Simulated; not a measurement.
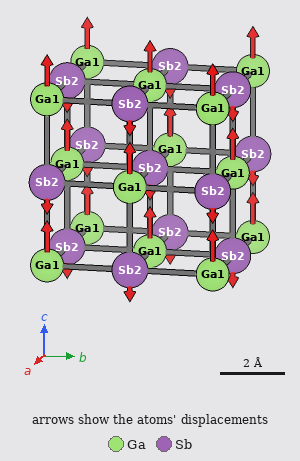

One vibrational mode of solid GaSb (a generated structure) at a fixed volume at the zone centre. The red arrows are the displacements of the atoms (eigenvector over the root of the mass), of arbitrary overall length and sign. The picture is a ball-and-stick view of the conventional cell (4 times the calculation's cell), seen slightly off an axis. Lengths and directions refer to the drawn axes.

Computed with DFT LDA, scalar-relativistic, plane waves, PAW.

The input:
```yaml
crystal:
  lattice:
    - [0.0, 2.6941, 2.6941]
    - [2.6941, 0.0, 2.6941]
    - [2.6941, 2.6941, 0.0]
  atoms:
    - { symbol: Ga, position: [0.0, 0.0, 0.0] }
    - { symbol: Sb, position: [0.5, 0.5, 0.5] }
basis:
  ecutwfc: 420
kpoints:
  mp_grid: { grid: [14, 14, 14] }
hamiltonian:
  xc: lda
scf:
  occupations: { method: fermi_dirac, width: 0.15 }
output:
  eigenvalues: true
phonons:
  method: dfpt
  eigenvectors: true
```

Run as
```bash
dft run input.yaml --threads 1 --pin off --max-ram 1228MiB --backend cpu --events-out ev --progress --plain --runs-dir out
```

The frequencies depend somewhat on the k-mesh and the smearing.

Q: Describe the mode and give its frequency.

A: This is the T₁u mode (triply degenerate; one member of the set is drawn) at 21.9 meV, the only optical level, infrared-active by symmetry. The Ga sublattice moves against the Sb sublattice, along c; the kinetic energy is shared as Ga 64 %, Sb 36 %. In this calculation the crystal has no gap, so free carriers would screen its infrared response.

The LDA phonon run behind this took 93 s (wall time) on one thread of Arm Neoverse N1, with a peak memory of 0.78 GiB. The host was shared, so the time is rough. The program was a development build.
